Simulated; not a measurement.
System: MgCdTe2 (ordered alloy on zincblende lattice), space group R3m, 4 atoms in the primitive cell, relaxed with r2SCAN; a = 4.609 Å, c = 22.510 Å (hexagonal axes). Run without spin-orbit coupling: PBE, built-in PAW set, 6×6×6 k mesh, 420 eV cutoff, Fermi-Dirac smearing of 0.02 eV. Run with it: PBE, built-in PAW set, 6×6×6 k mesh, 420 eV cutoff, fixed occupations. Neither carries moments.

Without spin-orbit coupling the direct gap is 1.31 eV at Γ.

**What does spin-orbit coupling change near the gap?**

Without it a twofold level lies 0.082 eV above a single one. The coupling mixes them into three pairs, the lower two 0.066 and 0.780 eV under the top one. The vertical gap goes from 1.31 to 1.05 eV at Γ. The smallest gap over all k points computed narrows from 1.31 eV (valence top at Γ, conduction bottom at Γ) to 1.05 eV.

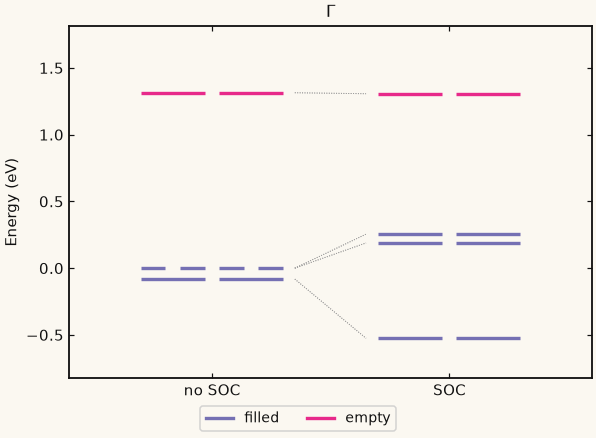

Levels at Γ, each bar one state with spin counted. Zero is the valence top without spin-orbit coupling, and the two sets are aligned on the mean of the six top valence states at Γ.

LDA, GGA and most meta-GGA functionals understate gaps. The cell was built by a generator and needn't be a form met in nature.

Of two timed runs behind this (inputs of 4 atoms), the shorter took 20 s of wall time and the longer 64 s, on 2 threads of Arm Neoverse V1. For example: PBE band structure, 20 s. Launch command: `dft run input.yaml --threads 2 --pin off --max-ram 2211MiB --backend cpu --events-out ev --progress --plain --runs-dir out`. The hosts were shared, and the program was a development build.
